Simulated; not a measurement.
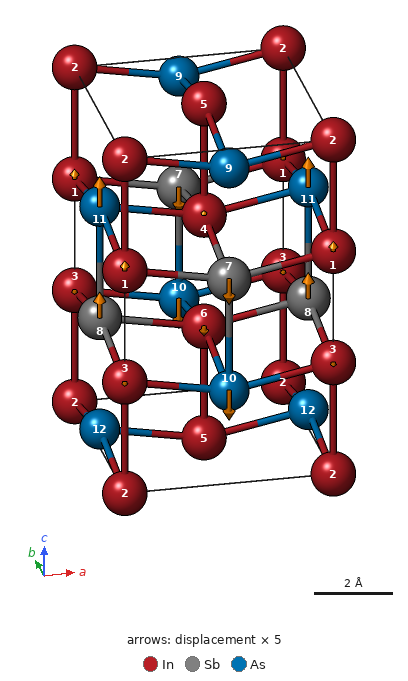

This is a relaxation of crystalline In3SbAs2 (a generated structure, set up in Pmmn) (coarse preliminary run). The starting structure is drawn; orange arrows show the displacements (the part carried along by the change of the cell is left out), magnified 5 times.

The picture is a ball-and-stick view of the cell of the calculation, seen from a free direction.

Method: DFT PBE, scalar-relativistic, plane waves, PAW. Set-up: plane-wave cutoff 420 eV; k-point mesh 4 × 4 × 2; occupations gaussian; smearing width 0.1 eV; no spin polarisation; cell and atoms relaxed; force threshold 0.04 eV/Å; at most 70 steps.

> What did the optimiser do to the structure, and how much energy did it gain?

The largest moves relative to the cell, 0.17 Å, are those of As10 and As11. As11 goes along +c. By element the largest moves are As 0.17 Å, Sb 0.15 Å, In 0.06 Å. Cell: a 5.526 → 5.841 Å (+5.7 %), b 5.893 → 5.931 Å (+0.6 %), c 9.480 → 8.799 Å (−7.2 %). Volume −1.3 %. Among the contacts that change: As11–As12 3.160 → 2.771 Å, In1–In2 3.160 → 2.885 Å, In2–In3 3.160 → 2.895 Å, Sb7–As10 3.160 → 2.956 Å. Among the angles between lasting bonds that change: Sb8–In6–Sb8 158.6° → 153.3°, In6–Sb8–In6 158.6° → 153.3°, Sb8–In3–Sb8 159.9° → 154.8°. The space group stays Pmmn (No. 59). Over 5 accepted moves (7 points after the start) the energy falls by 106 meV per atom. Largest force component: 0.54 eV/Å at the start, 0.0096 eV/Å at the end. Pressure: 1.05 GPa at the start and 0.00 GPa at the end. The line search rejected the trial step at point 2 of the run, counted from 0. At 1 point the geometry stayed and the basis and grid were re-selected for the new cell (energy shift of less than 0.05 meV per atom at most each time). The run took 2.8 min on 1 thread of Intel(R) Xeon(R) 6975P-C (Granite Rapids), on a shared host, peak memory 0.88 GiB.
